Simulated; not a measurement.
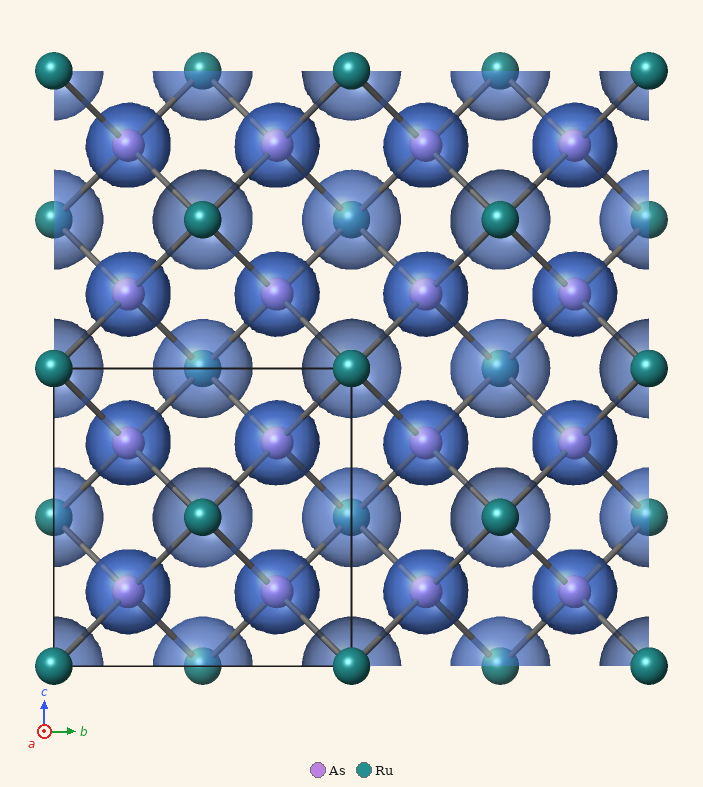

The picture shows: As2Ru. Isosurface of the valence charge density (pseudo) at 0.8 e/Å³ (blue), seen along the a axis. Sticks mark near contacts.

Space group Fm-3m; a cell that goes back to a database of computed crystals (as listed there, or changed since), not necessarily the ambient phase; started from the Be2C-225 prototype, which need not be the ambient phase; computed without spin polarisation.

Computed with DFT, r2SCAN+rVV10, plane waves, PAW.

Core electrons are frozen (PAW), and the valence fields are smoothed inside the atomic spheres.

The calculation's input:

```
crystal:
  lattice:
    - [0.0, 2.9433331785, 2.9433331785]
    - [2.9433331785, 0.0, 2.9433331785]
    - [2.9433331785, 2.9433331785, 0.0]
  atoms:
    - { symbol: As, position: [0.75, 0.75, 0.75] }
    - { symbol: As, position: [0.25, 0.25, 0.25] }
    - { symbol: Ru, position: [0.0, 0.0, 0.0] }
kpoints:
  mp_grid: { grid: [8, 8, 8] }
hamiltonian:
  xc: r2scan
  dispersion: rvv10
scf:
  occupations: { method: fermi_dirac, width: 0.03 }
relax:
  f_tol: 0.01
  cell: {}
  max_steps: 120
output:
  write_density: true
  write_potential: true
  elf: true
  volumetric_format: npy
```

Command:

```sh
dft run input.yaml --threads 2 --pin off --max-ram 2211MiB --backend cpu --events-out ev --progress --plain --runs-dir out
```

Below, planes, directions and counts refer to the conventional cell (a = 5.90 Å, b = 5.90 Å, c = 5.90 Å, α = 90.00°, β = 90.00°, γ = 90.00°).

The fields are those of the run's last geometry, not of the input's.

### Which contacts does the surface bridge?

At this value the density breaks into separate islands; it holds about 75 % of the electrons treated as valence (semicore included). It bridges none of the near contacts. It is pinched off along the sampled As–Ru (2.55 Å) contacts. On the grid the lowest density along these lines, outside the cores, is 0.47 e/Å³ (As–Ru, 2.55 Å).

Run time: the r2SCAN+rVV10 relaxation behind this (3 atoms in its input) needed 16 s of wall time on 2 threads of Arm Neoverse V2, with a peak memory of 0.52 GiB. The host was shared, so the time is rough. The program was a development build.
